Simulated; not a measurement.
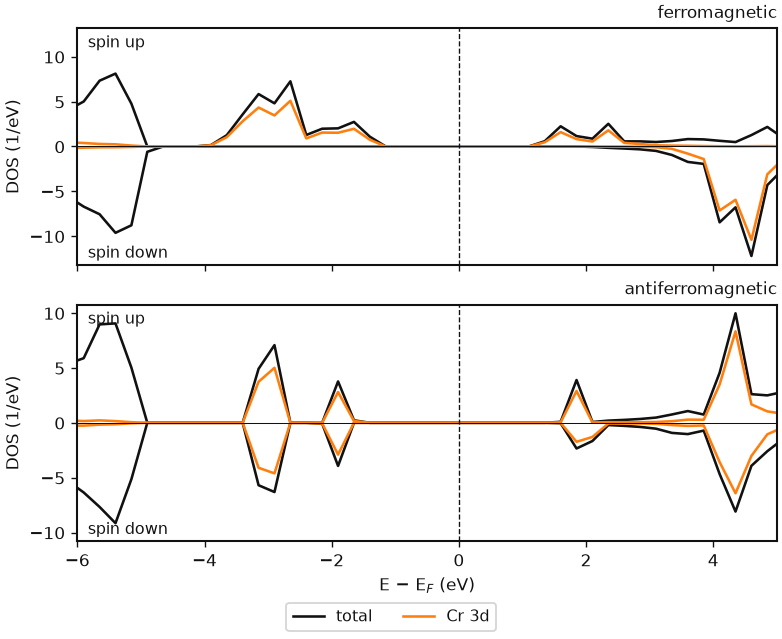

Spin-resolved densities of states of KCrF₃, space group P1, 10 atoms in the cell, in two magnetic states on the same cell (spin down negative; each from its own Fermi level). Method: DFT with PBEsol, PAW plane waves, Ueff = 4.67 eV on Cr d, spin-polarised, 4×4×4 k mesh, 420 eV cutoff, Fermi-Dirac smearing of 0.15 eV.

> How does the magnetic order change the electronic structure?

Ferromagnetic: net moment 8.0 μB, local moments 8.1 μB in all, gap 2.62 eV; antiferromagnetic: net moment 0.0 μB, local moments 8.0 μB in all, gap 3.36 eV.

> Which of these states is lowest in energy?

The two lowest lie within 4 meV an atom, the ferromagnetic one lower, which is too close to call at this level.

The atoms aren't at rest in this cell (largest force 2.1 eV/Å), so the relaxed material can differ.

Timing: of two timed runs behind this (inputs of 10 atoms), the shorter needed 38 s of wall time and the longer 47 s, on 2 threads (processor not recorded). The program was a development build.
